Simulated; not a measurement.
System: ScB₂, space group P6/mmm (No. 191) (cell built by us, not taken from a database).

Starting cell:
```xyz
3
Lattice="3.1419 0.0000 0.0000 -1.5710 2.7210 0.0000 0.0000 0.0000 3.5272" Properties=species:S:1:pos:R:3 pbc="T T T"
Sc    0.0000    0.0000    1.7636
B     0.0000    1.8140    0.0000
B     1.5710    0.9070    0.0000
```

Method: elastic stress-strain coefficients at zero temperature from small strains of the given cell, Voigt order xx yy zz yz xz xy, Cartesian axes of the cell vectors; plane waves with PAW datasets, Γ-centred k mesh. Level: PBE, no spin polarisation.

- wave cutoff: 420 eV
- k mesh: 18×18×14
- occupations: Fermi–Dirac
- smearing width: 0.15 eV
- ions: relaxed
- strain amplitude: 0.005

Predict the linear compressibility under hydrostatic pressure as a function of direction in the xy, xz and yz planes.

The linear compressibility is 1.57, 1.57 and 2.13 1/TPa along x, y and z. Over all directions E runs from 352 to 480 GPa, a ratio of 1.36. E is 480 GPa along x, 480 GPa along y and 352 GPa along z, and 434 GPa along the body diagonal x + y + z. The Hill averages are K = 190 GPa and G = 194 GPa, Poisson's ratio 0.12; K/G = 0.98, below Pugh's empirical 1.75, a sign of brittle behaviour.

Stiffness matrix C (GPa), Voigt order:
|  | xx | yy | zz | yz | xz | xy |
| --- | --- | --- | --- | --- | --- | --- |
| xx | 494.8 | 48.6 | 67.6 | 0.0 | 0.0 | 0.0 |
| yy | 48.6 | 494.8 | 67.6 | 0.0 | 0.0 | 0.0 |
| zz | 67.6 | 67.6 | 368.9 | 0.0 | 0.0 | 0.0 |
| yz | 0.0 | 0.0 | 0.0 | 182.3 | 0.0 | 0.0 |
| xz | 0.0 | 0.0 | 0.0 | 0.0 | 182.3 | 0.0 |
| xy | 0.0 | 0.0 | 0.0 | 0.0 | 0.0 | 223.1 |

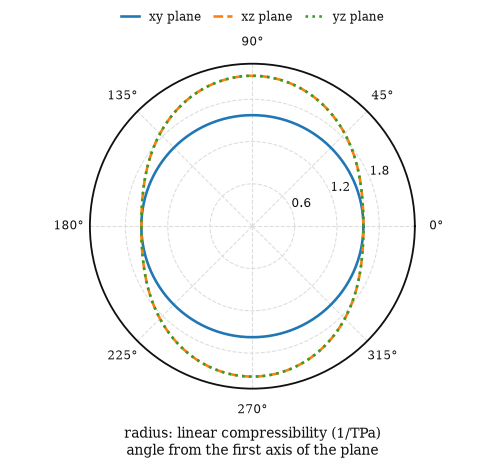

Caveats: metal sensitive to the k mesh.

Time and hardware: the PBE elastic-constant run behind this (3 atoms in its input) took 3.6 min of wall time on one thread of Intel Xeon 6975P-C (Granite Rapids), with a peak memory of 0.81 GiB. Command: `dft run input.yaml --threads 1 --pin off --max-ram 2048MiB --backend cpu --events-out ev --progress --plain --runs-dir out`. The host was shared, so the time is rough. The program was a development build.
